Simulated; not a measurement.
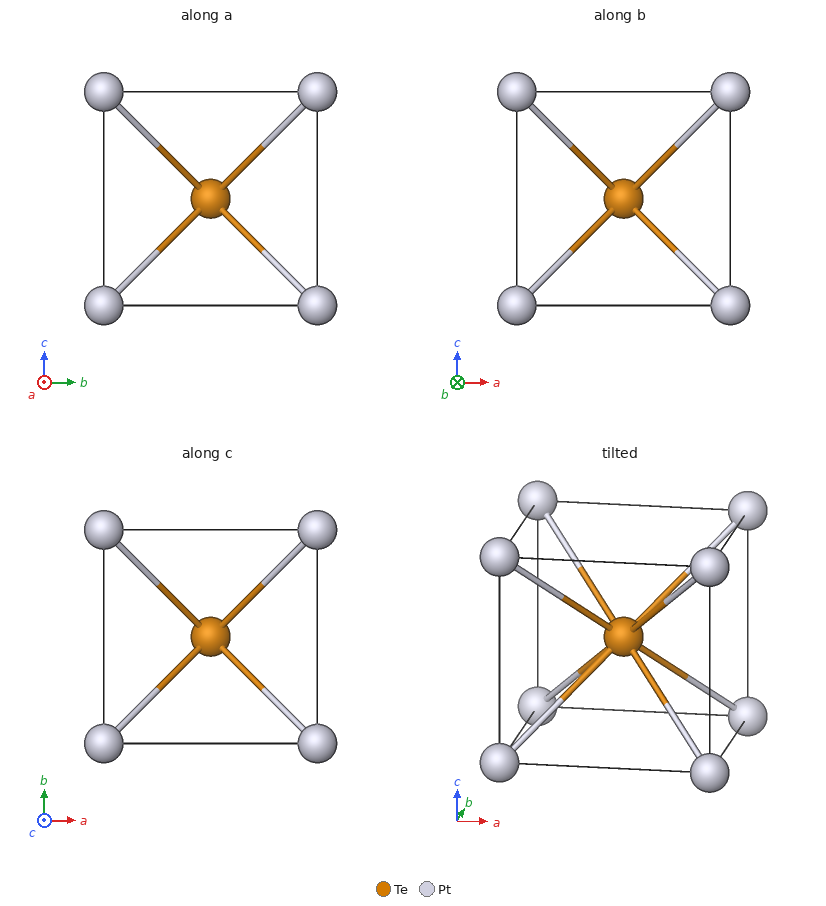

Shown here is a ball-and-stick view of the crystal, taken along the a axis, along the b axis, along the c axis and slightly off an axis. Atoms at the boundary of the conventional unit cell (the box) are drawn once for each face, edge or corner they touch.

Lattice parameters: a = 3.4422 Å, b = 3.4422 Å, c = 3.4422 Å, α = 90.000°, β = 90.000°, γ = 90.000°.

> Transcribe the picture into a CIF in P1 with every atom of the cell.

```cif
data_structure
_symmetry_space_group_name_H-M 'P 1'
_symmetry_Int_Tables_number 1
_cell_length_a 3.4422
_cell_length_b 3.4422
_cell_length_c 3.4422
_cell_angle_alpha 90.000
_cell_angle_beta 90.000
_cell_angle_gamma 90.000
_cell_volume 40.79
loop_
_atom_site_label
_atom_site_type_symbol
_atom_site_fract_x
_atom_site_fract_y
_atom_site_fract_z
_atom_site_occupancy
Te1 Te 0.5000 0.5000 0.5000 1
Pt1 Pt 0.0000 0.0000 0.0000 1
```

The starting point was a textbook structure type filled with these elements (whether it is the usual form wasn't checked). The picture shows the end point of a geometry optimisation with the program, DFT PBE, scalar-relativistic, plane waves, PAW.

Time and hardware: the PBE cell relaxation behind this (2 atoms in its input) took 46 s on one thread of Arm Neoverse N1, with a peak memory of 0.41 GiB. Command: `dft run input.yaml --threads 1 --pin off --max-ram 2560MiB --backend cpu --events-out ev --progress --plain --runs-dir out`. The host was shared with other jobs. The program was a development build.
